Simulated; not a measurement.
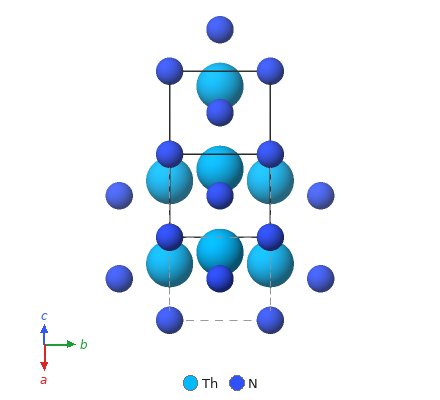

ThN (P4/nmm, No. 129): the end point of a relaxation at fixed volume with the program, DFT PBEsol, scalar-relativistic, plane waves, PAW; the starting structure was generated, so it need not be a known form of this composition.

```yaml
crystal:
  lattice:
    - [4.14191, 0.00000, 0.00000]
    - [0.00000, 4.14191, 0.00000]
    - [0.00000, 0.00000, 6.03102]
  atoms:
    - { symbol: Th, position: [0.50000, 0.00000, 0.18091] }
    - { symbol: Th, position: [0.00000, 0.50000, 0.81909] }
    - { symbol: N, position: [0.00000, 0.00000, 0.00000] }
    - { symbol: N, position: [0.50000, 0.50000, 0.00000] }
```

**What will a dark-field STEM-like image along [101] show? Simulation: incoherent imaging, intensity Z^1.7 per atom, probe width 0.72 Å, thin sample.**

The columns repeat on a rectangular net of 3.41 × 4.14 Å (plane group p2mg). The brightest columns hold 1 Th per repeat. The N columns make no clear peak of their own: they are too faint or too near a brighter column. The shortest distance between visible columns is 2.12 Å in projection (between Th columns). Along the beam the structure repeats every 7.32 Å (by the cell; the image doesn't show it).

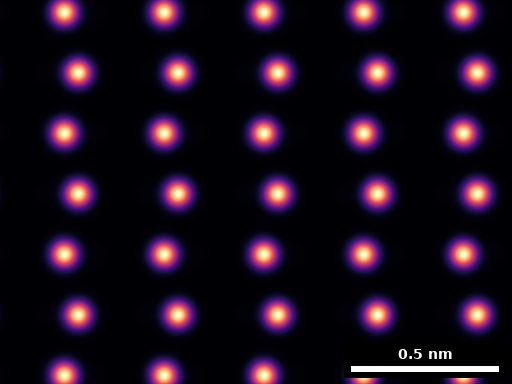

The simulated image.

Run time: a run of the PBEsol fixed-volume relaxation behind this (4 atoms in its input) took 19 s of wall time on 4 threads of Arm Neoverse V1. Command: `dft run input.yaml --threads 4 --pin off --max-ram 4096MiB --backend cpu --events-out ev --progress --plain --runs-dir out`. The host was shared, and the program was a development build.
